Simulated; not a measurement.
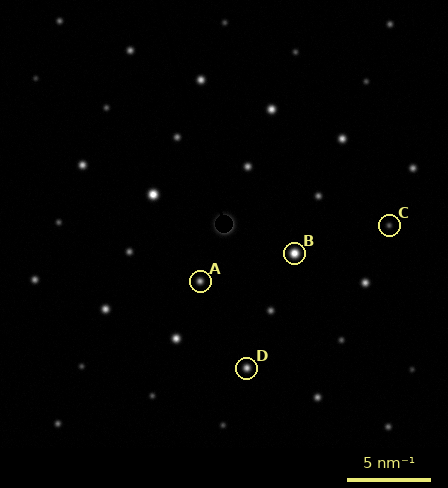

Simulated selected-area electron diffraction pattern (200 kV, kinematic approximation, thin crystal, B = 0.5 Å² for all atoms). The zone axis points towards the electron source and the pattern is seen from the source side.

The sample is Ir, space group P6/mmm (No. 191), a = 4.334 Å, c = 2.673 Å (hexagonal axes). Structure: the input geometry of an electronic-structure calculation (not necessarily at equilibrium); the starting structure was generated, so it need not be a known form of this composition.

Spot A is indexed 0 0 -1 and spot B -1 2 0.

> Give hkl for C, D.

C = −A + 2B = -2 4 1 (d = 1.004 Å). D = 2A + B = -1 2 -2 (d = 1.138 Å).

> Which zone axis is this?

The cross product of A and B is parallel to [210]; every spot obeys hu + kv + lw = 0.

> What are the spacings of A and B and the angle between them?

d(A) = 2.673 Å, d(B) = 2.167 Å, and the angle is 90.0°.

Cost: the run behind this (3 atoms in its input) took 4.5 s of wall time on 2 threads (processor not recorded). The program was a development build.
